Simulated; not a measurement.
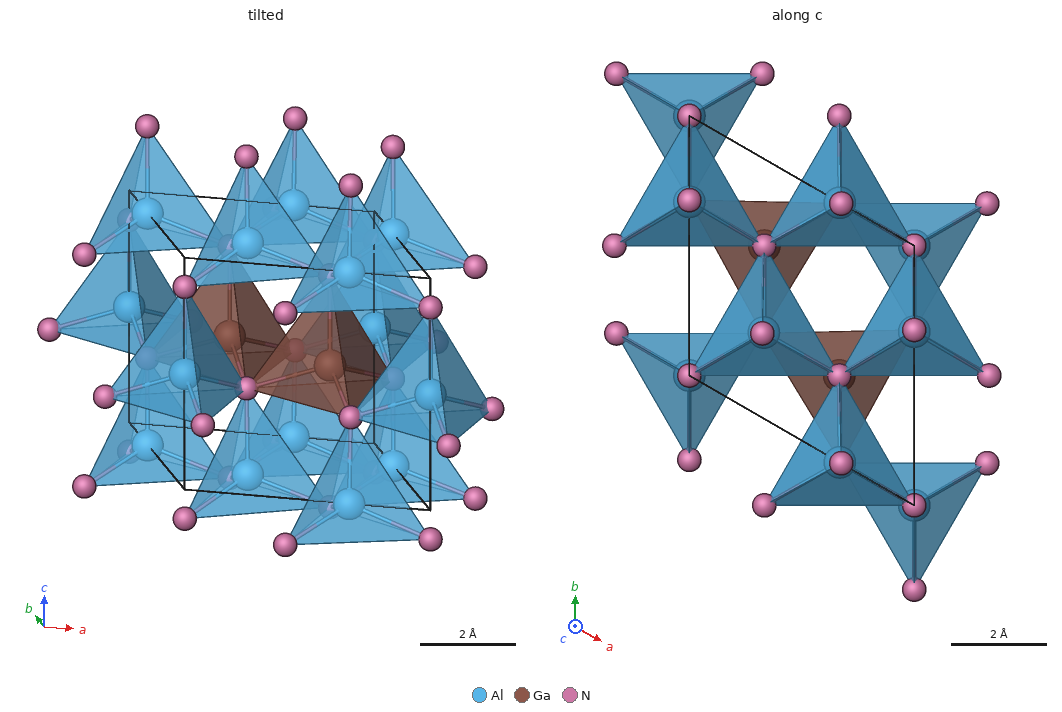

Structure drawing (polyhedral), viewed slightly off an axis and along the c axis. One conventional unit cell is framed, with atoms on its boundary repeated. Some atoms of the next cells are drawn as well.

Al₂GaN₃, space group P31m (No. 157), a = 5.47 Å, b = 5.47 Å, c = 5.10 Å, α = 90.00°, β = 90.00°, γ = 120.00°.

Calculation details: DFT PBE, scalar-relativistic, plane waves, PAW; a 420 eV plane-wave basis, 6×6×6 k-mesh, Gaussian smearing of 0.02 eV, no spin polarisation.

What is the band gap, if any?

Answer. An insulator at this level, with a gap of 3.20 eV on the k-mesh (the true edges may lie between mesh points, so the gap can be somewhat smaller).

It derives from a structure type filled with these elements by a generator (whether the compound takes this form wasn't checked). It is drawn as it came out of a relaxation with DFT PBE, scalar-relativistic, plane waves, PAW.

The PBE cell relaxation behind this (12 atoms in its input) needed 51 s of wall time on one thread of Arm Neoverse V1, with a peak memory of 0.44 GiB. The host was shared, and the program was a development build.
